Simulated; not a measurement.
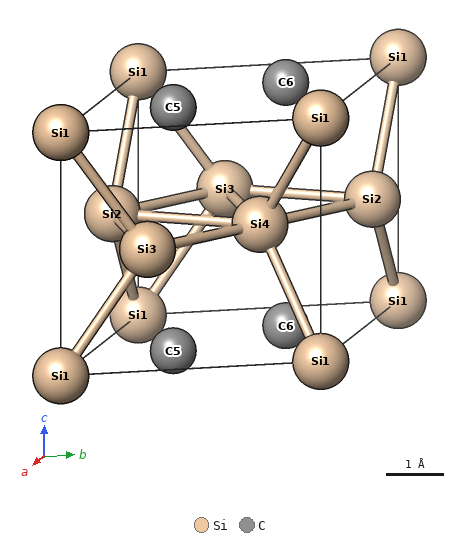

**Figure 1.** The input geometry of the first run (ball-and-stick view of the cell of the calculation, seen slightly off an axis; atoms are numbered from 1 in the order of the input). An atom can appear more than once, as a periodic image.

**Si2C: a changed input and its effect**

System: Si2C (P-62m, 6 atoms in the cell).
Method of the first run: DFT PBE, scalar-relativistic, plane waves, PAW, spin-polarised.

The structure was made by a generator, so it may or may not be a known phase. Text and figures count atoms from 1; the logs count them from 0 in places.

Input file, the first run:
```yaml
crystal:
  lattice:
    - [4.73797089, 0.0, 0.0]
    - [-2.36898545, 4.10320316, 0.0]
    - [0.0, 0.0, 4.44488456]
  atoms:
    - { symbol: Si, position: [0.0, 0.0, 0.0] }
    - { symbol: Si, position: [0.33333333, 0.0, 0.5] }
    - { symbol: Si, position: [0.0, 0.33333333, 0.5] }
    - { symbol: Si, position: [0.66666667, 0.66666667, 0.5] }
    - { symbol: C, position: [0.66666667, 0.33333333, 0.0], spin: 1.0 }
    - { symbol: C, position: [0.33333333, 0.66666667, 0.0], spin: 1.0 }
basis:
  ecutwfc: 420
kpoints:
  mp_grid: { grid: [6, 6, 4] }
hamiltonian:
  xc: pbe
scf:
  occupations: { method: gaussian, width: 0.1 }
  lower_state_search: "off"
output:
  forces: true
  stress: true
  eigenvalues: true
  populations: true
magnetization:
  spin_polarized: true
```

Command:
```bash
dft run input.yaml --threads 1 --pin off --max-ram 2560MiB --backend cpu --events-out ev --progress --plain --runs-dir out
```

Hardware: 1 thread of Intel Xeon @ 2.50GHz (Skylake/Cascade Lake), 189 GiB of memory available, shared host.

Output, shortened to warnings, some set-up lines, iterations and results (the first run):
```
WARN: the starting moments were not kept: the SCF closed with an absolute magnetisation of 3.6e-6 μB, where they sum to 2 μB in size (2 sites). That is at most 0.1 of that sum. Measured as dr2_m measures the in/out step, that magnetisation stands 1.1e-12 eV from none, at or under the dr2_threshold of 1.0e-7 eV: it is no larger than a step whose dr2_m would equal this threshold. The system may …
Basis set: ecut = 420 eV, 1701 PW (Γ), exchange–correlation on 64×64×60 points (8 copies of the dense FFT grid, shifted against one another)
Symmetry: 12 space group operations
k-points: 21 of 144 (time reversal used)
Initial density: superposition of atomic densities (chi_scale 0.1, normalization cell, long waves kept (reshape's long-wave potential 0.03 eV rms))
[...]
SCF iter   1: F=—  HF=-3033.676277 eV  |F-HF|=—  |Δ(HF+E_count)|=         —  Δρ=1.84e-2 (↑1.84e-2 ↓1.59e-2)  dr2=4.60e-1  dr2_m=1.39e-1  M=0.858 μB ∫|m|=1.128 μB  β_m=0.30  …
SCF iter   2: F=—  HF=-3033.705114 eV  |F-HF|=—  |Δ(HF+E_count)|=   2.88e-2  Δρ=1.48e-2 (↑1.48e-2 ↓1.32e-2)  dr2=2.68e-1  dr2_m=9.92e-2  M=0.737 μB ∫|m|=1.006 μB  β_m=0.30  …
SCF iter   3: F=—  HF=-3033.688952 eV  |F-HF|=—  |Δ(HF+E_count)|=   1.62e-2  Δρ=9.81e-3 (↑8.76e-3 ↓9.81e-3)  dr2=5.07e-3  dr2_m=6.76e-2  M=0.636 μB ∫|m|=0.904 μB  β_m=0.30  …
SCF iter   4: F=—  HF=-3033.724076 eV  |F-HF|=—  |Δ(HF+E_count)|=   3.51e-2  Δρ=7.97e-3 (↑7.97e-3 ↓7.82e-3)  dr2=9.55e-4  dr2_m=4.92e-2  M=0.563 μB ∫|m|=0.809 μB  β_m=0.30  …
SCF iter   5: F=—  HF=-3033.748768 eV  |F-HF|=—  |Δ(HF+E_count)|=   2.47e-2  Δρ=6.74e-3 (↑6.74e-3 ↓6.51e-3)  dr2=5.54e-4  dr2_m=3.47e-2  M=0.517 μB ∫|m|=0.730 μB  β_m=0.30  …
[... 8 lines ...]
SCF iter  14: F=—  HF=-3033.816699 eV  |F-HF|=—  |Δ(HF+E_count)|=   2.16e-6  Δρ=1.66e-5 (↑1.66e-5 ↓1.58e-5)  dr2=2.39e-8  dr2_m=2.04e-7  M=0.002 μB ∫|m|=0.003 μB  β_m=0.93  …
SCF iter  15: F=-3033.816700 eV  HF=-3033.816700 eV  |F-HF|=2.91e-9  |Δ(HF+E_count)|=   6.09e-7  Δρ=2.44e-6 (↑2.44e-6 ↓1.99e-6)  dr2=8.87e-9  dr2_m=2.92e-9  M=-0.000 μB …
SCF iter  16: F=-3033.816700 eV  HF=-3033.816700 eV  |F-HF|=1.56e-10  |Δ(HF+E_count)|=   5.46e-9  Δρ=5.48e-7 (↑5.48e-7 ↓4.96e-7)  dr2=1.50e-10  dr2_m=1.94e-10  M=0.000 μB …
SCF iter  17: F=-3033.816700 eV  HF=-3033.816700 eV  |F-HF|=4.55e-12  |Δ(HF+E_count)|=  4.37e-10  Δρ=7.43e-8 (↑7.43e-8 ↓5.87e-8)  dr2=2.46e-12  dr2_m=3.23e-12  M=0.000 μB …
SCF 1 converged in 17 iterations: F = -3033.816700 eV  dr2 = 2.46e-12
SCF converged after 17 iterations
Magnetization: 0.0000 μB (12.0000 up, 12.0000 down)
Absolute magnetization: 0.0000 μB (∫|ρ↑−ρ↓|, with the PAW one-centre terms)
Spin contamination: 0.0000 ħ² per cell (⟨S²⟩ above its minimum at these occupations)
Per-site moments (μB) at R_I (Å): [(-4.4913779807735864e-7, 1.1246593516950263), (2.434416367740422e-8, 1.1246593516950263), (2.4344163698499667e-8, 1.1246593516950263), (2.4344163705398853e-8, 1.1246593516950263), (3.475893041400967e-7, 1.1246593573555994), (3.4758930413406125e-7, …
Free energy (F): -3033.816700 eV
Harris-Foulkes:  -3033.816700 eV  (|F-HF|=4.55e-12)
Internal energy: -3033.799899 eV  (E = F + TS)
E sigma→0 (E₀):  -3033.808299 eV
Entropy (-TS):   -0.016801 eV (-2.800 meV/atom)
Fermi energy:    8.010913 eV
--- Per-component energies (eV) ---
  E_band       = 64.266896
  E_kinetic    = 301.014557
  E_local      = -157.059908  (includes V_loc(G=0)·N_el)
  E_nonlocal   = 156.128731
  E_hartree    = 36.710814
  E_xc         = -308.186351
  E_vxc        = -294.379148  (∫ρ·V_xc dr)
  E_paw        = -2241.921312  (= ΣΔE_a)
  E_vpaw       = -14.858992  (= ΣTr[D̂ρ^β])
  E_aug_tail   = 0.000031  (compensation charges beyond the density's cutoff)
  E_ewald      = -820.486461
  E_smearing   = -0.016801  (= −TS)
  E_closure    = 0.000000  (closes the sum)
  Σ components = -3033.816700   (vs F -3033.816700, Δ=0.00e0)
--- Forces (eV/Å), atoms counted from 1 ---
  atom   1  Si     0.00000000    -0.00000000     0.00000000
  atom   2  Si     0.51098654     0.00000000     0.00000000
  atom   3  Si    -0.25549327     0.44252733     0.00000000
  atom   4  Si    -0.25549327    -0.44252733     0.00000000
  atom   5  C      0.00000000     0.00000000     0.00000000
  atom   6  C     -0.00000000     0.00000000     0.00000000
  max |Σ_I F_I| component: 1.85e-16 eV/Å
--- Stress (GPa, compression-positive) ---
      -15.445465       0.000000       0.000000
        0.000000     -15.445465       0.000000
        0.000000       0.000000     -18.547043
  P = ⅓ Tr σ = -16.4793 GPa (-164.793 kbar)
--- Löwdin populations: 6 sites ---
  site symbol       q [e]    m [muB]
     0     Si      3.6970    -0.0000
     1     Si      3.6877     0.0000
     2     Si      3.6877     0.0000
     3     Si      3.6877     0.0000
     4      C      4.4346     0.0000
     5      C      4.4346     0.0000
  spilling = 0.015443 (of n_electrons = 24.000000)
```

For the second run the input was changed thus:
```diff
-    - { symbol: C, position: [0.66666667, 0.33333333, 0.0], spin: 1.0 }
-    - { symbol: C, position: [0.33333333, 0.66666667, 0.0], spin: 1.0 }
+    - { symbol: C, position: [0.66666667, 0.33333333, 0.0] }
+    - { symbol: C, position: [0.33333333, 0.66666667, 0.0] }
-  populations: true
-magnetization:
-  spin_polarized: true
```

How does the second run compare with the first run?

The energy is the same within 0.01 meV per atom. The SCF takes 6 iterations against 17. On the same kind of shared host the second run took about 0.23 times as long. The two runs start from different initial densities, which also moves the count.

Output, shortened to warnings, some set-up lines, iterations and results (the second run):
```
Basis set: ecut = 420 eV, 1701 PW (Γ), exchange–correlation on 64×64×60 points (8 copies of the dense FFT grid, shifted against one another)
Symmetry: 12 space group operations
k-points: 21 of 144 (time reversal used)
Initial density: superposition of atomic densities (neutral atoms: chi_scale 0, normalization atom), corrected by the library's trained network
[...]
SCF iter   1: F=—  HF=-3033.816165 eV  |F-HF|=—  |Δ(HF+E_count)|=         —  Δρ=3.04e-3  dr2=7.39e-3  ethr=1.77e-3  ⟨swp⟩=5.4  Hψ=2047  notcnv=0
SCF iter   2: F=—  HF=-3033.816579 eV  |F-HF|=—  |Δ(HF+E_count)|=   4.15e-4  Δρ=1.81e-3  dr2=2.43e-3  ethr=3.08e-5  ⟨swp⟩=1.5  Hψ=635  notcnv=0
SCF iter   3: F=—  HF=-3033.816660 eV  |F-HF|=—  |Δ(HF+E_count)|=   8.09e-5  Δρ=1.88e-4  dr2=2.55e-5  ethr=1.01e-5  ⟨swp⟩=2.7  Hψ=615  notcnv=0
SCF iter   4: F=—  HF=-3033.816699 eV  |F-HF|=—  |Δ(HF+E_count)|=   3.88e-5  Δρ=5.97e-5  dr2=2.03e-6  ethr=1.06e-7  ⟨swp⟩=2.0  Hψ=546  notcnv=0
SCF iter   5: F=-3033.816700 eV  HF=-3033.816700 eV  |F-HF|=5.01e-10  |Δ(HF+E_count)|=   5.38e-7  Δρ=7.10e-6  dr2=4.60e-8  ethr=8.47e-9  ⟨swp⟩=2.0  Hψ=612  notcnv=0
SCF iter   6: F=-3033.816700 eV  HF=-3033.816700 eV  |F-HF|=2.45e-10  |Δ(HF+E_count)|=   6.47e-9  Δρ=1.20e-6  dr2=1.26e-9  ethr=1.92e-10  ⟨swp⟩=4.2  Hψ=1570  notcnv=0
SCF 1 converged in 6 iterations: F = -3033.816700 eV  dr2 = 1.26e-9
SCF converged after 6 iterations
Free energy (F): -3033.816700 eV
Harris-Foulkes:  -3033.816700 eV  (|F-HF|=2.45e-10)
Internal energy: -3033.799899 eV  (E = F + TS)
E sigma→0 (E₀):  -3033.808299 eV
Entropy (-TS):   -0.016801 eV (-2.800 meV/atom)
Fermi energy:    8.010913 eV
--- Per-component energies (eV) ---
  E_band       = 64.266836
  E_kinetic    = 301.014508
  E_local      = -157.059834  (includes V_loc(G=0)·N_el)
  E_nonlocal   = 156.128820
  E_hartree    = 36.710710
  E_xc         = -308.186356
  E_vxc        = -294.379150  (∫ρ·V_xc dr)
  E_paw        = -2241.921317  (= ΣΔE_a)
  E_vpaw       = -14.858988  (= ΣTr[D̂ρ^β])
  E_aug_tail   = 0.000031  (compensation charges beyond the density's cutoff)
  E_ewald      = -820.486461
  E_smearing   = -0.016801  (= −TS)
  E_closure    = -0.000000  (closes the sum)
  Σ components = -3033.816700   (vs F -3033.816700, Δ=0.00e0)
--- Forces (eV/Å), atoms counted from 1 ---
  atom   1  Si     0.00000000    -0.00000000     0.00000000
  atom   2  Si     0.51098377     0.00000000     0.00000000
  atom   3  Si    -0.25549189     0.44252493     0.00000000
  atom   4  Si    -0.25549189    -0.44252493     0.00000000
  atom   5  C      0.00000000     0.00000000     0.00000000
  atom   6  C     -0.00000000    -0.00000000     0.00000000
  max |Σ_I F_I| component: 1.48e-16 eV/Å
--- Stress (GPa, compression-positive) ---
      -15.445480       0.000000       0.000000
        0.000000     -15.445480       0.000000
        0.000000       0.000000     -18.547019
  P = ⅓ Tr σ = -16.4793 GPa (-164.793 kbar)
```

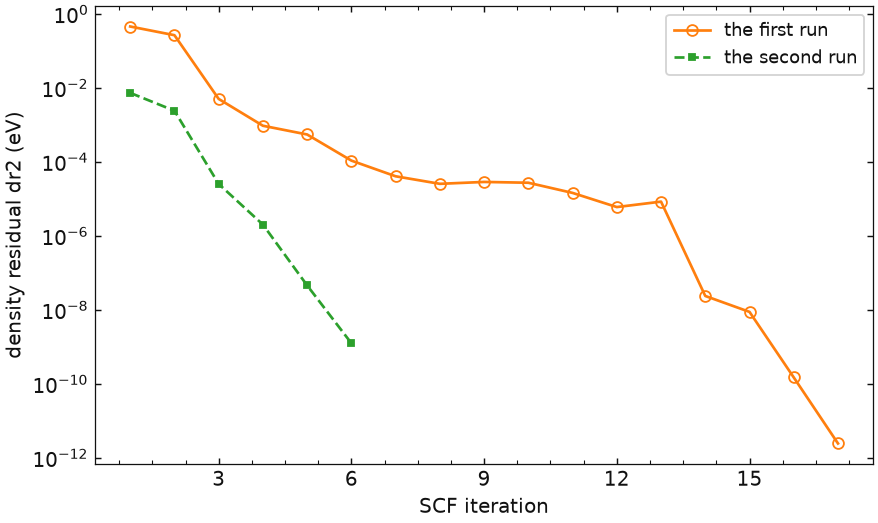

**Figure 2.** Convergence of the two runs: density residual dr2 against the SCF iteration. The first run takes 17 iterations in all, and the second run takes 6.

The two runs side by side:

| quantity | the first run | the second run |
| --- | --- | --- |
| outcome | converged | converged |
| free energy per atom (eV) | −505.6361 | −505.6361 |
| energy per atom, smearing taken to zero (eV) | −505.6347 | −505.6347 |
| gap on the mesh (eV) | 0.00 | 0.00 |
| net moment of the cell (μB) | 0.00 | – |
| absolute moment of the cell (μB) | 0.00 | – |
| pressure (GPa) | −16.48 | −16.48 |
| largest force (eV/Å) | 0.511 | 0.511 |
| SCF iterations | 17 | 6 |
| irreducible k-points | 21 | 21 |
| plane waves at Γ | 1701 | 1701 |
| wall time (shared host) | 27 s | 6.3 s |

For both runs: The cell is under a tension of 16.5 GPa at this level, so it is not at its volume of zero pressure. For the first run: Warnings: starting moments were lost or changed.
